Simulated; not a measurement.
```
CELL_PARAMETERS angstrom
4.24140 0.00000 0.00000
0.00000 4.24140 0.00000
0.00000 0.00000 30.22179
ATOMIC_POSITIONS crystal
In 0.50000 0.50000 0.10557
In 0.00000 0.00000 0.60557
In 0.00000 0.00000 0.39443
In 0.50000 0.50000 0.89443
In 0.00000 0.00000 0.00000
In 0.50000 0.50000 0.50000
Ga 0.00000 0.00000 0.20420
Ga 0.50000 0.50000 0.70420
Ga 0.50000 0.50000 0.29580
Ga 0.00000 0.00000 0.79580
As 0.50000 0.00000 0.15876
As 0.00000 0.50000 0.65876
As 0.00000 0.50000 0.25000
As 0.50000 0.00000 0.75000
As 0.50000 0.00000 0.34124
As 0.00000 0.50000 0.84124
As 0.00000 0.50000 0.44721
As 0.50000 0.00000 0.94721
As 0.00000 0.50000 0.05279
As 0.50000 0.00000 0.55279
```

Space group I-4m2; a structure generated by program, which may or may not match a known phase.

All numbers below come from DFT PBE, scalar-relativistic, plane waves, PAW.

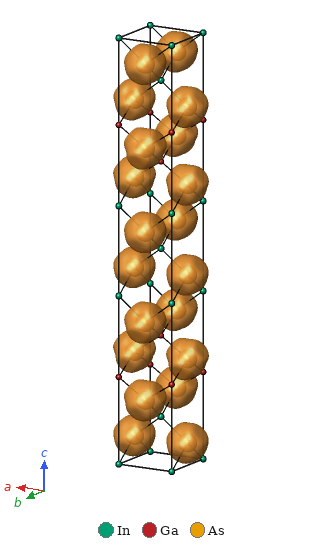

In₃Ga₂As₅. Isosurface of the electron localisation function at 0.55 (orange), seen at an oblique angle. Core shells and regions of very low density are left out. Sticks mark near contacts.

In a PAW calculation such maps are meaningful between the atoms, not at the nuclei.

Question: Describe the localisation domains.

Answer: The surface consists of ten regions on As in which the atom's valence shell and bonds are merged, counted in one cell of 20 atoms. Regions shared between cells count once.

Values along some short contacts:
Ga–As (2.53 Å): the ELF peaks at about 0.80 between the atoms. In–As (2.65 Å): the ELF peaks at about 0.75 between the atoms.

Timing: the PBE single point behind this (10 atoms in its input) took 10 min (wall time) on 4 threads of AMD EPYC 7R43 (Zen 3), with a peak memory of 4.7 GiB. Launch command: `dft run input.yaml --threads 4 --pin off --max-ram 8192MiB --backend cpu --events-out ev --progress --plain --runs-dir out`. The host was shared, so the time is rough. The program was a development build.
